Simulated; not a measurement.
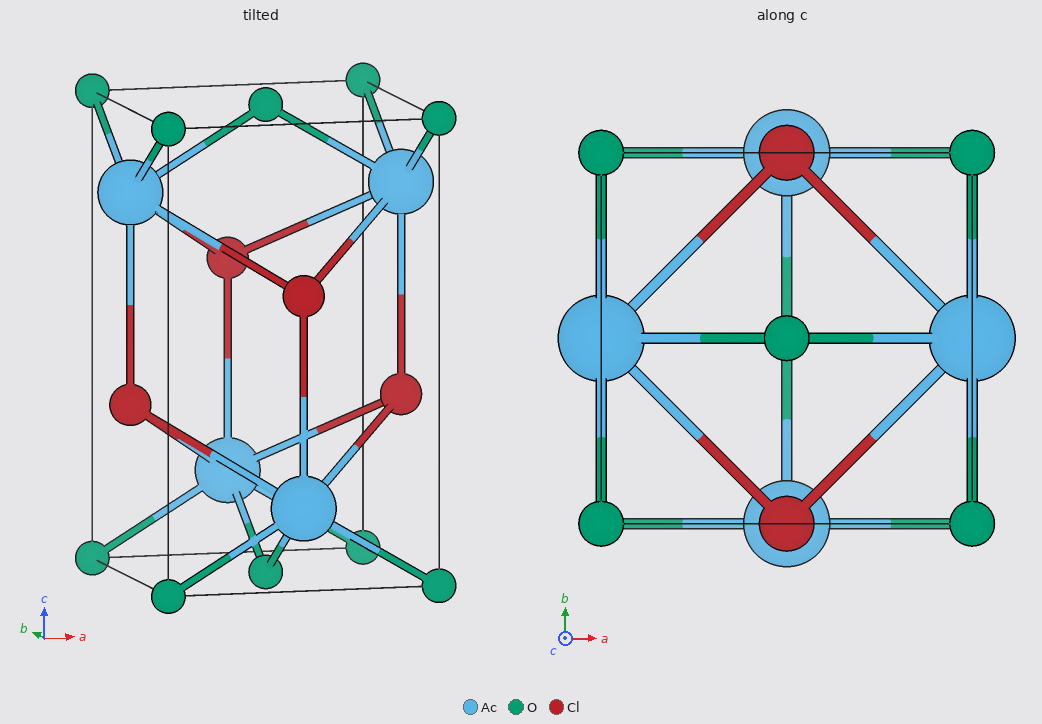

The figure gives a ball-and-stick picture of the atoms, viewed slightly off an axis and along the c axis. Atoms at the boundary of the conventional unit cell (the box) are drawn once for each face, edge or corner they touch.

AcClO, PbFCl type, space group P4/nmm (No. 129), a = 4.273 Å, b = 4.273 Å, c = 7.176 Å, α = 90.00°, β = 90.00°, γ = 90.00°. Origin of the cell: a structure type known for this compound. Earlier steps of the study, as a rule a relaxation of our own, may have changed the cell and positions, so they can lie some per cent off the listed ones. A calculation with the program used it as input.

This one geometry was computed with an electronic-structure code (DFT, plane waves, PAW) at four levels of theory: PBEsol, LDA, r2SCAN and PBE with spin-orbit coupling.

Which level gives the highest pressure at this volume, and what does that say about its equilibrium volume?

Highest: PBE with spin-orbit coupling (-0.2 GPa), which points to the largest equilibrium volume. Lowest, with the smallest volume: LDA (-5.9 GPa). Levels within 0.5 GPa of each other can't be told apart.

How does the band gap change with the level of theory?

LDA: a gap of 4.29 eV on the k-mesh; PBEsol: a gap of 4.34 eV on the k-mesh; PBE with spin-orbit coupling: a gap of 4.40 eV on the k-mesh; r2SCAN: a gap of 4.89 eV on the k-mesh.

Collect the results in a table.

| level | cutoff (eV) | k-mesh of the run's cell | gap (eV) | pressure (GPa) |
| --- | --- | --- | --- | --- |
| PBEsol | 600 | 6×6×4 | 4.34 | -3.6 |
| LDA | 600 | 6×6×4 | 4.29 | -5.9 |
| r2SCAN | 600 | 6×6×4 | 4.89 | -0.9 |
| PBE with spin-orbit coupling | 600 | 6×6×4 | 4.40 | -0.2 |

Gaps are taken on the k-mesh or band path of each run.

Wall time of the runs with 6 atoms in the input: LDA single point, 6.8 s; PBEsol single point, 6.9 s; r2SCAN single point, 11 s; PBE single point with spin-orbit coupling, 44 s. They ran on 4 threads of Intel Xeon Platinum 8375C (Ice Lake). Launch command: `dft run input.yaml --threads 4 --pin off --max-ram 8192MiB --backend cpu --events-out ev --progress --plain --runs-dir out`. Each time covers all that its run computed. The hosts were shared with other jobs. The program was a development build.
